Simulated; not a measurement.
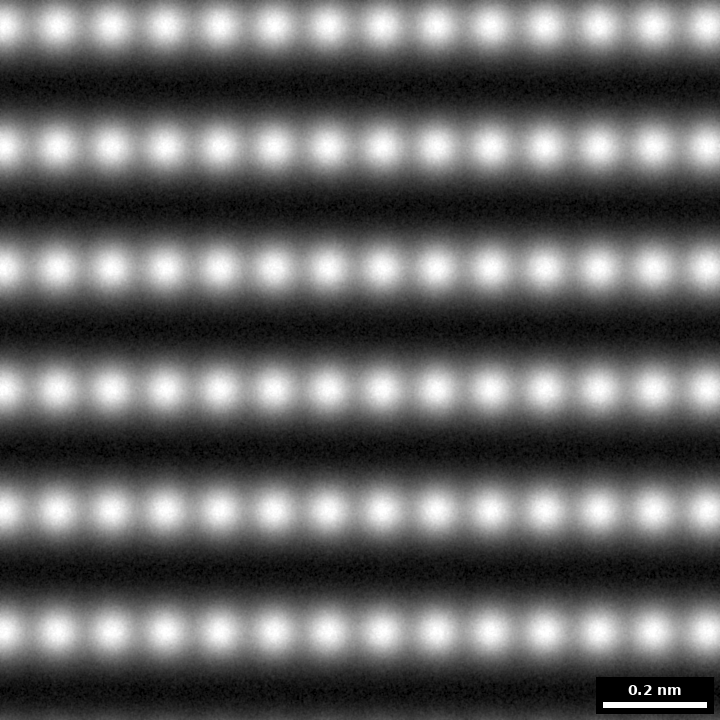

iDPC-like image of In (Fm-3m, No. 225) along [210]. Simulated as the projected potential of neutral atoms (B = 0.3 Å²) blurred by a 0.51 Å probe, the thin-sample limit of integrated differential phase contrast. The display is stretched by a gamma of 0.65; percentages refer to the linear signal. Shot noise was added. Model: the input geometry of a calculation; the starting structure was generated, so it need not be a known form of this composition.

Describe what the image shows.

The columns repeat on a rectangular net of 1.05 × 2.36 Å (plane group p2mm). All columns are alike (In). The shortest distance between visible columns is 1.05 Å in projection. Along the beam the structure repeats every 10.54 Å.

The PBE single point behind this took 0.23 s of wall time on 4 threads (processor not recorded). The program was a development build.
